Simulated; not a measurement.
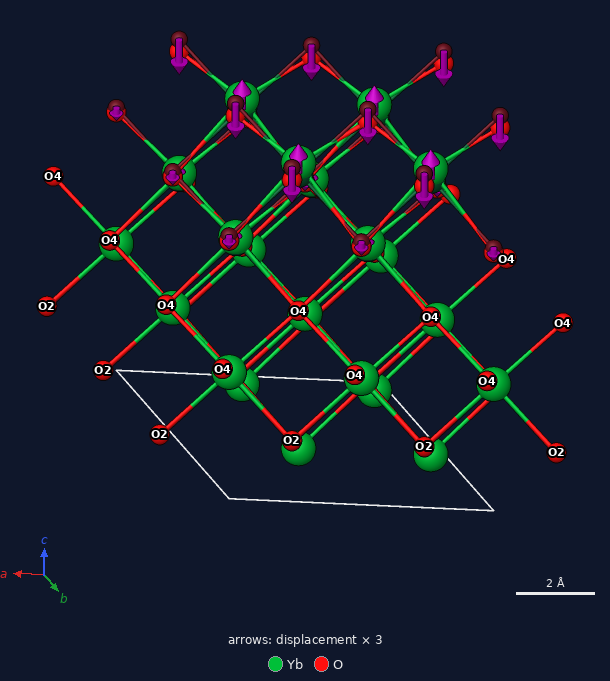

This is a relaxation of a slab of composition YbO (cut from the Fm-3m phase). The starting structure is drawn faded, the final one solid; purple arrows show the displacements, 3 times their true length.

Style: ball-and-stick. Shown: the 2 × 2 repeat of the cell, outlined in the plane, without the vacuum, from a free direction.

The slab is the (1 1 1) face of YbO.

Method: DFT PBE, scalar-relativistic, plane waves, PAW.

Input
```yaml
crystal:
  lattice:
    - [3.4070758723, 0.0, 0.0]
    - [-1.7035379362, 2.950614258, 0.0]
    - [0.0, 0.0, 24.7365303025]
  atoms:
    - { symbol: Yb, position: [0.3333333333, 0.6666666667, 0.3031953111] }
    - { symbol: O, position: [0.6666666667, 0.3333333333, 0.3594252222] }
    - { symbol: Yb, position: [0.0, 0.0, 0.4156551333] }
    - { symbol: O, position: [0.3333333333, 0.6666666667, 0.4718850444] }
    - { symbol: Yb, position: [0.6666666667, 0.3333333333, 0.5281149556] }
    - { symbol: O, position: [0.0, 0.0, 0.5843448667] }
    - { symbol: Yb, position: [0.3333333333, 0.6666666667, 0.6405747778] }
    - { symbol: O, position: [0.6666666667, 0.3333333333, 0.6968046889] }
basis:
  ecutwfc: 420
kpoints:
  mp_grid: { grid: [12, 12, 1] }
hamiltonian:
  xc: pbe
scf:
  occupations: { method: gaussian, width: 0.1 }
output:
  forces: true
  eigenvalues: true
  write_density: true
  write_potential: true
  elf: true
  volumetric_format: npy
relax:
  adjacent_minimum: "off"
  f_tol: 0.02
  max_steps: 60
efield:
  axis: 3
  dipole_correction: true
  ramp_width: 0.04
```

Command:
```bash
dft run input.yaml --threads 2 --pin off --max-ram 5632MiB --backend cpu --events-out ev --progress --plain --runs-dir out
```

Q: Describe the change and its energy.

A: Over 6 geometry steps the energy falls by 1.951 eV per cell of the calculation. The largest force component goes from 5.1 to 0.0013 eV/Å. O8 moves most relative to the layer's centre: 0.36 Å along the normal (−c). By element the largest moves are O 0.36 Å, Yb 0.31 Å. The cell doesn't change. Among the contacts that change: Yb7–O8 2.409 → 2.095 Å, O6–Yb7 2.409 → 2.689 Å, Yb5–Yb7 3.407 → 3.558 Å, Yb5–O6 2.409 → 2.269 Å. Bond angles that change, for instance: O6–Yb7–O8 180.0° → 157.2°, O8–Yb7–O8 90.0° → 108.8°, Yb7–O8–Yb7 90.0° → 108.8°. The run may lie on a higher electronic state than the lowest, so the end point isn't shown to be the ground-state structure. The run took 5 min on 2 threads of Intel(R) Xeon(R) Platinum 8488C (Sapphire Rapids), with other jobs on the host, peak memory 1.2 GiB.

Limits of the set-up: 4f states are treated without a Hubbard U.
